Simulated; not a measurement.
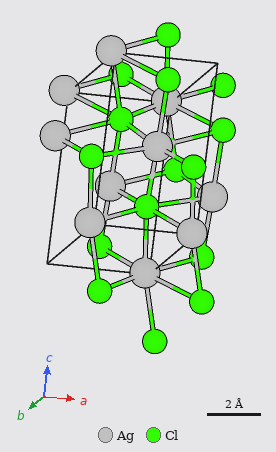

This is the input geometry for a relaxation of solid AgCl (a generated structure, set up in P1) (coarse preliminary run). Style: ball-and-stick. Shown: the cell of the calculation, reduced to other axes, from a free direction. Lengths and directions refer to the drawn axes.

Theory: DFT PBE, scalar-relativistic, plane waves, PAW.

The input:
```yaml
crystal:
  lattice:
    - [-2.8299290077, 0.0282026947, -2.7762429292]
    - [-2.7955395922, -2.8014258698, -0.0061867208]
    - [-5.6230955273, 2.8396289336, 2.7112777465]
  atoms:
    - { symbol: Ag, position: [1.0332744882, 1.0231750149, 0.0015860717] }
    - { symbol: Ag, position: [0.4578266273, 0.5043838624, 0.5057091533] }
    - { symbol: Cl, position: [0.2533412165, 0.1579505092, 0.2550143623] }
    - { symbol: Cl, position: [0.755557668, 0.8144906134, 0.7376904127] }
basis:
  ecutwfc: 420
kpoints:
  mp_grid: { grid: [6, 6, 6] }
hamiltonian:
  xc: pbe
scf:
  occupations: { method: gaussian, width: 0.1 }
  lower_state_search: "off"
output:
  forces: true
  stress: true
  eigenvalues: true
relax:
  adjacent_minimum: "off"
  f_tol: 0.025
  max_steps: 60
  cell: { stress_tol: 0.25 }
```

Launched with:
```bash
dft run input.yaml --threads 1 --pin off --max-ram 2560MiB --backend cpu --events-out ev --progress --plain --runs-dir out
```

Q: What does the optimiser find from here?

A: After 3 accepted moves (4 points after the start) the energy has fallen by 34.2 meV per atom. Largest force component: 0.67 eV/Å at the start, 0.0027 eV/Å at the end. Pressure: 2.53 GPa at the start and −0.05 GPa at the end. The SCF was repeated once at an unchanged geometry on a basis and grid sized afresh for the cell, which shifted the energy by 0.1 meV per atom at most. Ag1 moves most relative to the cell: 0.20 Å roughly along [2 1 0]. Largest moves by element: Ag 0.20 Å, Cl 0.16 Å. Cell: a 3.958 → 3.978 Å (+0.5 %), b 3.960 → 3.990 Å (+0.7 %), c 6.769 → 6.971 Å (+3.0 %), α 105.5° → 108.1°, β 90.2° → 89.9°. Volume +2.4 %. Near-neighbour distances that change, for instance: Ag2–Cl4 2.593 → 2.862 Å, Ag1–Cl3 3.173 → 2.937 Å, Ag1–Cl3 (another image) 2.451 → 2.665 Å, Ag1–Cl4 2.859 → 2.665 Å. Among the angles between lasting bonds that change: Cl3–Ag1–Cl4 99.2° → 89.6°, Cl3–Ag1–Cl4 170.8° → 179.9°, Ag1–Cl3–Ag2 164.1° → 172.4°. The space group (tolerance 0.01 Å) goes from P1 (No. 1) to C2/c (No. 15).

The structure at the end:

```
CELL_PARAMETERS angstrom
-2.78702 -0.02284 -2.84872
-2.81274 -2.81307 0.00276
-5.59092 2.77575 2.88773
ATOMIC_POSITIONS crystal
Ag 0.00006 0.00037 0.99992
Ag 0.49970 0.49978 0.49994
Cl 0.24922 0.20259 0.25008
Cl 0.75103 0.79727 0.75006
```

The end point in the same view:

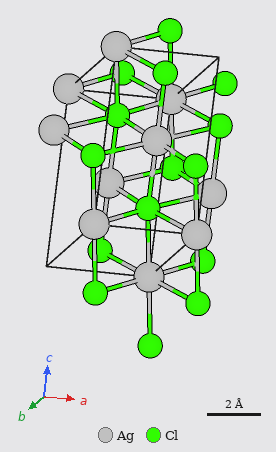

The PBE cell relaxation behind this (4 atoms in its input) needed 3.9 min (wall time) on one thread of Intel Xeon at 2.5 GHz (Skylake/Cascade Lake), with a peak memory of 0.53 GiB. The host was shared, and the program was a development build.
